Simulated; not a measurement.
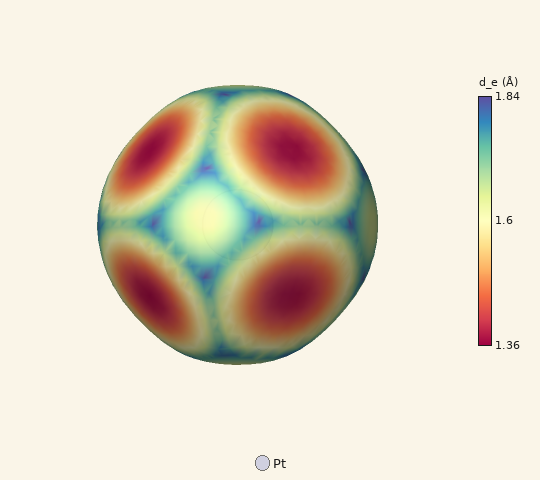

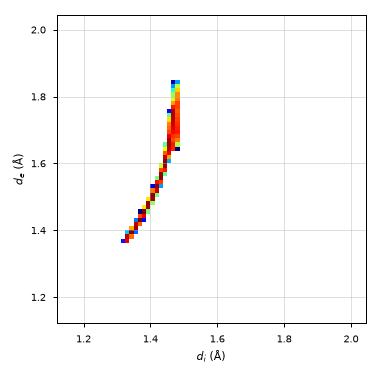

Hirshfeld surface computed for one Pt atom in Pt (Im-3m, No. 229), coloured by d_e. The second picture is its fingerprint plot, coloured by area on a logarithmic scale (blue little, red much).

The surface is where the fragment's share of the procrystal density (the sum of the densities of spherically averaged neutral Hartree-Fock atoms) equals one half. d_i and d_e are the distances from the surface to the nearest nucleus inside and outside. From Rb on the atoms have core potentials, so only their outer electrons count.

Origin of the cell: the input geometry of an electronic-structure calculation (not necessarily at equilibrium); the starting structure was generated, so it need not be a known form of this composition.

Space group Im-3m (No. 229). a = 3.111 Å, b = 3.111 Å, c = 3.111 Å, α = 90.00°, β = 90.00°, γ = 90.00°
| atom | site | symmetry | x | y | z |
| --- | --- | --- | --- | --- | --- |
| Pt | 2a | m-3m | 0.0000 | 0.0000 | 0.0000 |

### What is the shortest distance from the fragment to an atom outside it?

Pt–Pt, 2.69 Å.

### How is the surface shared among contacts (nearest atom inside ··· nearest atom outside)?

Pt···Pt 100 %. The surface faces 14 neighbours with more than 2 % of its area each: 14 Pt.

### Give the size and shape of the surface.

It encloses about 12.3 Å³, has an area of about 26 Å² and a globularity of 0.99 (1 for a sphere).

### Where does the fingerprint reach closest to the origin?

The smallest d_i + d_e is about 2.7 Å, which belongs to the shortest contact, Pt···Pt at 2.69 Å; d_e runs from 1.36 to 1.84 Å.

The PBE single point behind this needed 0.32 s (wall time) on 2 threads (processor not recorded). The program was a development build.
